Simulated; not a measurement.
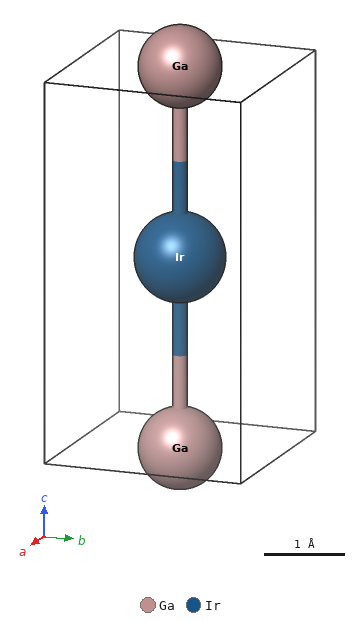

The structure as given in the input (ball-and-stick view of the cell of the calculation, seen slightly off an axis). An atom can appear more than once, as a periodic image.

Run report: GaIr, band-structure calculation

- system: GaIr (2 atoms in the cell)
- method: DFT PBE, scalar-relativistic, plane waves, PAW, no spin polarisation

The structure was made by a generator, so it may or may not be a known phase. Figures and captions count atoms from 1; the log counts them from 0 in places.

## The input
```yaml
crystal:
  lattice:
    - [2.6456075338, 0.0, 0.0]
    - [0.0, 2.6456075338, 0.0]
    - [0.0, 0.0, 4.9865579699]
  atoms:
    - { symbol: Ga, position: [0.5, 0.5, 0.0] }
    - { symbol: Ir, position: [0.5, 0.5, 0.5] }
basis:
  ecutwfc: 420
kpoints:
  mp_grid: { grid: [20, 20, 12] }
  band_path:
    path:
      - [[0.0, 0.0, 0.0], [0.0, 0.5, 0.0], [0.5, 0.5, 0.0], [0.0, 0.0, 0.0], [0.0, 0.0, 0.5], [0.0, 0.5, 0.5], [0.5, 0.5, 0.5], [0.0, 0.0, 0.5]]
      - [[0.0, 0.5, 0.0], [0.0, 0.5, 0.5]]
      - [[0.5, 0.5, 0.0], [0.5, 0.5, 0.5]]
    npoints: 14
hamiltonian:
  xc: pbe
scf:
  occupations: { method: gaussian, width: 0.1 }
  n_extra_bands: 6
output:
  forces: true
  stress: true
  eigenvalues: true
  populations: true
  dos: { projected: true, de: 0.02, nscf_kmesh: { grid: [24, 24, 15] } }
  bader: true
  write_density: true
  write_potential: true
  elf: true
  volumetric_format: npy
checkpoint:
  read: start.run
  write: ck
  compress: false
  write_wavefunctions: false
  write_every: 100000
```

Run on 1 thread of Arm Neoverse V1, 24 GiB of memory available, shared host.

Launch command:
```bash
dft run input.yaml --threads 1 --pin off --max-ram 2560MiB --backend cpu --events-out ev --progress --plain --runs-dir out
```

## The program's output
```
Warning: checkpoint.read: spin treatment differs: saved collinear, current unpolarized; the saved charge density seeds this run and the saved magnetisation is not carried: this deck is unpolarised; the saved density holds an absolute magnetisation of 6.6e-7 μB; saved orbitals and DFT+U occupations are not carried; the saved PAW projector densities are carried summed over spin
scf.n_extra_bands = 6 over 15 filled bands (N_el = 30.0): the run solves 21 bands
Engine: dft, aarch64-unknown-linux-gnu
Pseudopotentials: kind: paw
Pseudopotential: Ga, paw, valence charge 13, recommended cutoff 420 eV (normal), Ga.paw
Pseudopotential: Ir, paw, valence charge 17, recommended cutoff 420 eV (normal), Ir.paw
Functional definition: PBE
  parameter kappa = 0.804
  parameter beta = 0.06672455060314922
  exchange = pbe_x(kappa = kappa, mu = beta*pi^2/3)
  correlation = pbe_c(beta = beta)
Crystal: 2 atoms, lattice volume = 34.902 Å³
Basis set: ecut = 420 eV, 693 PW (Γ), exchange–correlation on 36×36×72 points (8 copies of the dense FFT grid, shifted against one another)
Bands: 21, of which v1, the nominal top of the filled ones, is band 15 counted from 1 (14 counted from 0)
Symmetry: 16 space group operations
Space group: P4/mmm (ITA 123), of the structure as read, at distance tolerance 3.3e-5 Å
k-points: 462 of 4800
Non-local potential: Ga, projectors of the file, l = 0: 2, l = 1: 2, l = 2: 3, l = 3: 1
Non-local potential: Ir, projectors of the file, l = 0: 3, l = 1: 2, l = 2: 2, l = 3: 1
PAW form: soft (Blöchl's): semilocal exchange-correlation on the pseudo side does not see the compensation charge
PAW one-centre angular grid: Ga, 590 points (default); XC on 64 Gauss nodes
PAW one-centre angular grid: Ir, 590 points (default); XC on 64 Gauss nodes
Initial density: read from a saved state, or passed on in memory by an earlier SCF of this step, an earlier step, the calling program or the single point that the run made first
Initial wavefunctions: pseudopotential atomic-orbital guess
Functional: x = pbe(κ = 0.804, μ = 0.2195149727645171), c = pbe(β = 0.06672455060314922)
iter 1 solved again at ethr=1.54e-8 eV; its pass at ethr=3.10e-3 eV (dr2=4.63e-6 eV) is discarded
SCF iter   1: F=—  HF=-15717.381126 eV  |F-HF|=—  |Δ(HF+E_count)|=         —  Δρ=6.46e-7  dr2=4.42e-11  ethr=1.54e-8  ⟨swp⟩=3.1  Hψ=68654  notcnv=0
eigensolver tolerance schedule: the retry pair's looser diagonalisation over-reported the residual by 104689.32 of it (diagonalisation noise at 1.09 of the residual, at the tolerance the schedule requests for it); recorded, not acted on — ethr = c·dr2/N_el stays at c = 1.0e-1
preconditioner: auto → none  [metal: Δε(μ)=0.002 eV  Ē_g=15.303 eV  σ=0.100 eV  W_gap=0.01  n_scr=8 (ndim 8)  ℏωp=29.5 eV  f_vac=0.000  D(μ)=2.56/eV (n_scr^D=36)]
iter 2 did not close the SCF: its close was put off for the readings that it lacked (scf_convergence_deferred on its scf_iter line)
SCF iter   2: F=-15717.381088 eV  HF=-15717.381088 eV  |F-HF|=1.09e-11  |Δ(HF+E_count)|=   3.84e-5  Δρ=3.67e-7  dr2=1.48e-11  ethr=1.00e-12  ⟨swp⟩=3.0  Hψ=21278  notcnv=0
iter 3 did not close the SCF: its close was put off for the readings that it lacked (scf_convergence_deferred on its scf_iter line)
SCF iter   3: F=-15717.381088 eV  HF=-15717.381088 eV  |F-HF|=3.64e-12  |Δ(HF+E_count)|=    0.00e0  Δρ=2.24e-7  dr2=4.73e-12  ethr=1.00e-12  ⟨swp⟩=1.0  Hψ=9702  notcnv=0
iter 4 did not close the SCF: its close was put off for the readings that it lacked (scf_convergence_deferred on its scf_iter line)
SCF iter   4: F=-15717.381088 eV  HF=-15717.381088 eV  |F-HF|=9.09e-12  |Δ(HF+E_count)|=  3.64e-12  Δρ=1.56e-7  dr2=2.22e-12  ethr=1.00e-12  ⟨swp⟩=1.0  Hψ=9702  notcnv=0
iter 5 did not close the SCF: its close was put off for the readings that it lacked (scf_convergence_deferred on its scf_iter line)
SCF iter   5: F=-15717.381088 eV  HF=-15717.381088 eV  |F-HF|=0.00e0  |Δ(HF+E_count)|=  7.28e-12  Δρ=3.86e-8  dr2=1.30e-13  ethr=1.00e-12  ⟨swp⟩=1.0  Hψ=9702  notcnv=0
SCF iter   6: F=-15717.381088 eV  HF=-15717.381088 eV  |F-HF|=0.00e0  |Δ(HF+E_count)|=  3.64e-12  Δρ=2.55e-8  dr2=5.79e-14  ethr=1.00e-12  ⟨swp⟩=2.9  Hψ=33244  notcnv=0
SCF 1 converged in 6 iterations: F = -15717.381088 eV  dr2 = 5.79e-14
  greatest PAW one-centre occupation: 1.000 electrons in one spin orbital (limit 2), on the Ir atom at site 1 (counted from 0), in its partial waves of l = 0
NSCF: frozen V_eff on 129 k-points
NSCF: frozen V_eff on 728 k-points
SCF converged after 6 iterations
Free energy (F): -15717.381088 eV
Harris-Foulkes:  -15717.381088 eV  (|F-HF|=0.00e0)
Internal energy: -15717.368287 eV  (E = F + TS)
E sigma→0 (E₀):  -15717.374688 eV
Entropy (-TS):   -0.012801 eV (-6.400 meV/atom)
Fermi energy:    14.871869 eV
--- Per-component energies (eV) ---
  E_band       = -215.824143
  E_kinetic    = 737.728211
  E_local      = -3235.173993  (includes V_loc(G=0)·N_el)
  E_nonlocal   = 496.638829
  E_hartree    = 1390.167355
  E_xc         = -336.426165
  E_vxc        = -357.006701  (∫ρ·V_xc dr)
  E_paw        = -11209.518267  (= ΣΔE_a)
  E_vpaw       = -638.345144  (= ΣTr[D̂ρ^β])
  E_aug_tail   = -0.000055  (compensation charges beyond the density's cutoff)
  E_ewald      = -3560.784201
  E_smearing   = -0.012801  (= −TS)
  E_closure    = 0.000000  (closes the sum)
  Σ components = -15717.381088   (vs F -15717.381088, Δ=0.00e0)
--- Forces (eV/Å), atoms counted from 1 ---
  atom   1  Ga    -0.00000000    -0.00000000    -0.00000000
  atom   2  Ir     0.00000000    -0.00000000    -0.00000000
  max |Σ_I F_I| component: 1.37e-28 eV/Å
--- Stress (GPa, compression-positive) ---
        0.007626      -0.000000      -0.000000
       -0.000000       0.007626       0.000000
       -0.000000       0.000000      -0.003478
  P = ⅓ Tr σ = 0.0039 GPa (0.039 kbar)
--- Band table (eV; the first three rows and the last of 462) ---
  k-point 0: bands = ["-76.8276", "-33.7178", "-33.4741", "-33.4741", "-0.3266", "-0.1325", "0.2503", "0.2503", "0.2789", "4.3427", "8.9816", "10.0341", "12.3015", "14.8019", "14.8019", "15.3859", "16.2333", "25.3353", "25.3353", "28.2299", "28.7907"]
  k-point 1: bands = ["-76.8276", "-33.7179", "-33.4741", "-33.4741", "-0.3265", "-0.1288", "0.2507", "0.2507", "0.2789", "4.3906", "8.9300", "10.0340", "11.9986", "14.7939", "14.7939", "15.8126", "16.2333", "25.3977", "25.3977", "28.0328", "28.6920"]
  k-point 2: bands = ["-76.8276", "-33.7181", "-33.4741", "-33.4741", "-0.3264", "-0.1186", "0.2518", "0.2518", "0.2789", "4.5315", "8.7622", "10.0338", "11.4125", "14.7723", "14.7723", "16.2332", "16.7846", "25.5765", "25.5765", "27.4746", "28.4674"]
  k-point 461: bands = ["-76.7654", "-33.9522", "-33.9522", "-33.6123", "-0.1765", "0.0569", "0.0569", "0.2346", "0.4380", "9.8678", "11.3163", "11.3163", "12.5000", "15.4865", "17.0595", "17.0595", "18.0061", "20.2064", "20.4698", "20.4698", "23.3929"]
--- Löwdin populations: 2 sites ---
  site symbol       q [e]
     0     Ga     13.2293
     1     Ir     16.6539
  spilling = 0.003893 (of n_electrons = 30.000000)
--- Bader charges: 2 sites ---
  site symbol  charge [e]  shift [e]
     0     Ga      0.3145     0.0002
     1     Ir     -0.3145     0.0002
  estimated error of the sums over rays = 4.3e-4 e
```

## File bader_charges.tsv
```
# site	symbol	x_ang	y_ang	z_ang	partial_charge_e	electrons	volume_ang3	relative_density_drop	shared_charge_e	partial_wave_shift_e
# quadrature_error_electrons = 4.3e-4
0	Ga	1.3228	1.3228	0.0000	0.31447	30.68553	15.32	-	0.31447	0.00019
1	Ir	1.3228	1.3228	2.4933	-0.31447	77.31447	19.59	-	-0.31447	0.00019
```

## File populations.tsv
```
# site	symbol	l	j	q
# orbitals = lowdin
# n_electrons = 30.000000
# spilling = 0.003893
0	Ga	0_4S	-	1.223044
0	Ga	1_4P	-	2.024851
0	Ga	2_3D	-	9.981403
1	Ir	0_5S	-	1.975283
1	Ir	0_6S	-	0.738289
1	Ir	1_5P	-	5.986198
1	Ir	2_5D	-	7.954145
```

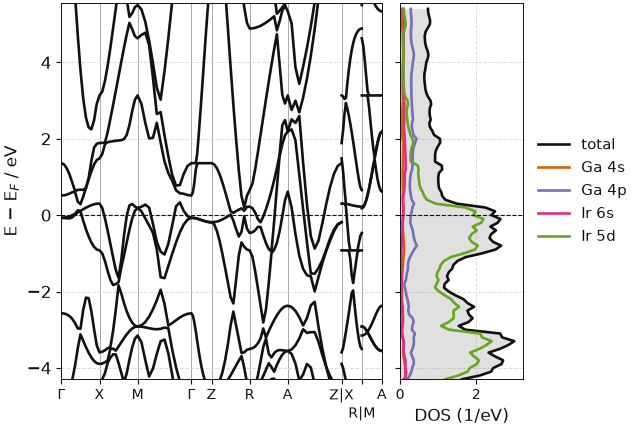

Band structure along Γ–X–M–Γ–Z–R–A–Z|X–R|M–A and density of states (projected on Löwdin-orthogonalised atomic shells), with energies from the Fermi level. Bands cross the Fermi level: a metal at this level of theory.

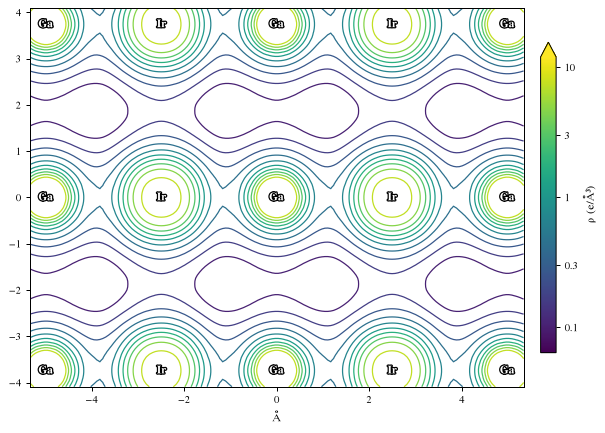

Valence pseudo-density on the (110) plane of the conventional cell. Atoms in the plane: Ga and Ir. Ga–Ir (2.49 Å): ρ at the midpoint is about 0.47 e/Å³. Away from the nuclei the density in this plane falls to 0.06 e/Å³ at its lowest. In a PAW calculation such maps are meaningful between the atoms, not at the nuclei.

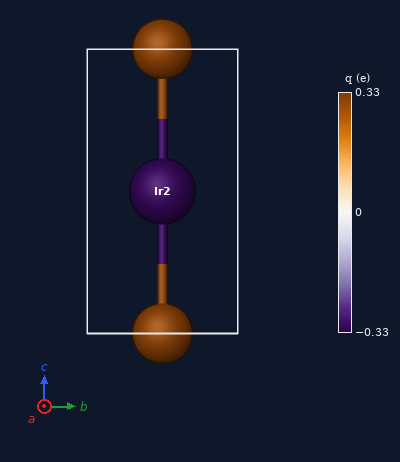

Bader charges, as the colour of each atom (ball-and-stick view of the cell of the calculation, along the a axis; atoms are numbered from 1 in the order of the input). By element: Ga +0.31 and Ir −0.31 e.

## Summary

| quantity | value |
| --- | --- |
| outcome | converged |
| space group (tolerance 0.01 Å) | P4/mmm (123) |
| electrons treated | 30 |
| free energy | −15717.3811 eV |
| Fermi energy | 14.872 eV |
| gap on the k-point mesh | none (metallic) |
| pressure | 0.00 GPa |
| largest force (length of the vector) | under 0.001 eV/Å |
| wall time | 48 s |
| peak memory | 0.61 GiB |

Spin–orbit coupling is left out, which matters for Ir.
